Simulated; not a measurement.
Cl

The calculation's input:

```
crystal:
  lattice:
    - [2.1901427851, -4.6193407658, 0.0]
    - [2.1901427851, 4.6193407658, 0.0]
    - [0.0, 0.0, 4.333554601]
  atoms:
    - { symbol: Cl, position: [0.6089612639, 0.3910387361, 0.0] }
    - { symbol: Cl, position: [0.3910387361, 0.6089612639, 0.0] }
basis:
  ecutwfc: 420
kpoints:
  mp_grid: { grid: [8, 8, 6] }
hamiltonian:
  xc: pbe
scf:
  occupations: { method: gaussian, width: 0.02 }
output:
  forces: true
  stress: true
  eigenvalues: true
  write_density: true
  write_potential: true
  elf: true
  volumetric_format: npy
relax:
  adjacent_minimum: "off"
  f_tol: 0.01
  max_steps: 80
  cell: { stress_tol: 0.05 }
```

Run with:

```sh
dft run input.yaml --threads 1 --pin off --max-ram 2560MiB --backend cpu --events-out ev --progress --plain --runs-dir out
```

Below, planes, directions and counts refer to the conventional cell (a = 4.38 Å, b = 9.24 Å, c = 4.33 Å, α = 90.00°, β = 90.00°, γ = 90.00°).

Space group Cmmm; a structure generated by program, which may or may not match a known phase.

The calculation used DFT PBE, scalar-relativistic, plane waves, PAW.

Core electrons are frozen (PAW), and the valence fields are smoothed inside the atomic spheres.

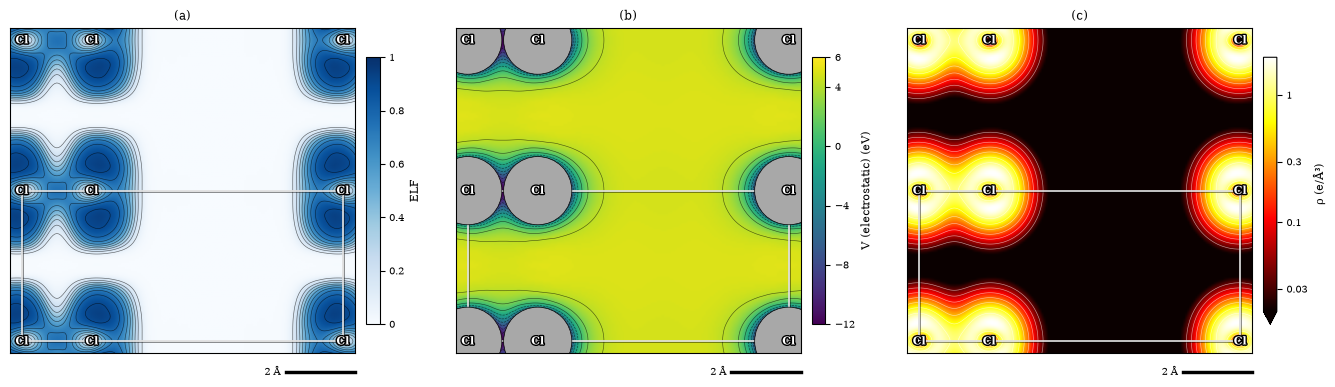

Figure 1. (a) electron localisation function; (b) electrostatic potential energy of an electron; (c) valence electron density on the (100) plane of the conventional cell. Grey discs cover the atomic cores in the potential map.

What do the fields say about this system?

The plane passes through Cl nuclei. Cl–Cl (2.01 Å): ρ is about 1.1 e/Å³ halfway; the ELF peaks at about 0.75 between the atoms. The density dies away to nearly zero in the voids. The ELF also peaks beside Cl, away from the bonds: lone-pair regions. Outside the cores the potential energy rises away from the atoms and is highest about 2.2 Å from the nearest atoms; its zero is arbitrary.

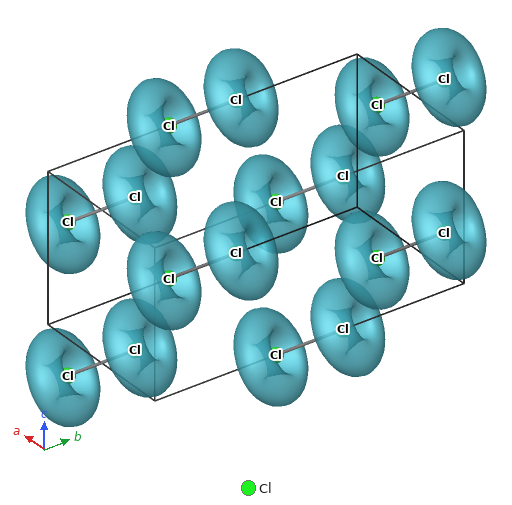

Figure 2. Isosurface of the electron localisation function at 0.85 (cyan), seen at an oblique angle. Only the valence region is drawn (cores and ρ < 0.01 e/Å³ removed). Sticks mark near contacts.

What do the ELF domains correspond to?

The surface consists of four regions wrapped around Cl (the valence shell of each), counted in one cell of 4 atoms. Regions shared between cells count once.

Does the calculation give a band gap?

It is gapped, with a Kohn–Sham gap of 1.8 eV at the computed k-points (the band edges may lie off the mesh, which would make the gap smaller).

Cost: the PBE cell relaxation behind this (2 atoms in its input) took 22 s of wall time on one thread of Intel Xeon at 2.5 GHz (Skylake/Cascade Lake), with a peak memory of 0.41 GiB. The host was shared, so the time is rough. The program was a development build.
